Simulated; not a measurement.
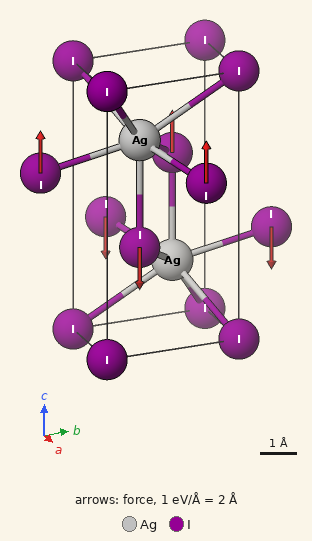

Starting geometry of a crystal of Ag2I3 (built on the A-type sesquioxide_164 type) (coarse preliminary run) with the computed forces as red arrows. Style: ball-and-stick. Shown: the cell of the calculation, slightly off an axis.

Case: A-type sesquioxide type (P-3m1, No. 164).

Method: DFT PBE, scalar-relativistic, plane waves, PAW.

The input:
```yaml
crystal:
  lattice:
    - [4.9447503178, 0.0, 0.0]
    - [-2.4723751589, 4.2822793906, 0.0]
    - [0.0, 0.0, 7.6932282864]
  atoms:
    - { symbol: Ag, position: [0.3333333333, 0.6666666667, 0.245] }
    - { symbol: Ag, position: [0.6666666667, 0.3333333333, 0.755] }
    - { symbol: I, position: [0.0, 0.0, 0.0] }
    - { symbol: I, position: [0.3333333333, 0.6666666667, 0.645] }
    - { symbol: I, position: [0.6666666667, 0.3333333333, 0.355] }
basis:
  ecutwfc: 420
kpoints:
  mp_grid: { grid: [6, 6, 2] }
hamiltonian:
  xc: pbe
scf:
  occupations: { method: gaussian, width: 0.1 }
  lower_state_search: "off"
output:
  forces: true
  stress: true
  eigenvalues: true
relax:
  adjacent_minimum: "off"
  f_tol: 0.04
  max_steps: 70
  cell: { stress_tol: 0.4 }
```

Run as
```bash
dft run input.yaml --threads 1 --pin off --max-ram 2560MiB --backend cpu --events-out ev --progress --plain --runs-dir out
```

### Is this structure relaxed? If not, where do the atoms go?

It isn't relaxed: the largest force vector, on I atoms, is 0.62 eV/Å. The final displacements follow the starting forces only in part (cosine between the two patterns 0.44). The largest moves relative to the cell, 0.63 Å, are those of Ag1 and Ag2. Ag1 goes along −c. By element the largest moves are Ag 0.63 Å, I 0.27 Å. Cell: a = b 4.945 → 4.293 Å (−13.2 %), c 7.693 → 10.321 Å (+34.2 %). Volume +1.1 %. Near-neighbour distances that change, for instance: Ag1–I4 3.077 → 5.028 Å, Ag1–I3 3.421 → 3.121 Å, Ag1–I5 2.978 → 2.898 Å. Near contacts open: Ag1–I4 (3.08 → 5.03 Å), Ag2–I5 (3.08 → 5.03 Å). Bond angles that change, for instance: Ag1–I5–Ag1 112.3° → 95.6°, I5–Ag1–I5 112.3° → 95.6°, I3–Ag1–I5 75.9° → 88.6°. The space group stays P-3m1 (No. 164). The energy falls by 188 meV per atom in 12 accepted moves (16 points after the start). The largest force component goes from 0.62 to 0.017 eV/Å. Pressure: 0.65 GPa at the start and 0.07 GPa at the end. The line search rejected the trial steps at points 8, 9 of the run, counted from 0. At 2 points the geometry stayed and the basis and grid were re-selected for the new cell (energy shift of 9.4 meV per atom at most each time).

Limits of the set-up: the k-point mesh may be coarse for a cell with partly filled bands; an odd number of electrons was run without spin polarisation, which fails if the electron would localise.

Time and hardware: the PBE cell relaxation behind this (5 atoms in its input) took 2.6 min of wall time on one thread of Arm Neoverse V2, with a peak memory of 0.45 GiB. The host was shared, so the time is rough. The program was a development build.
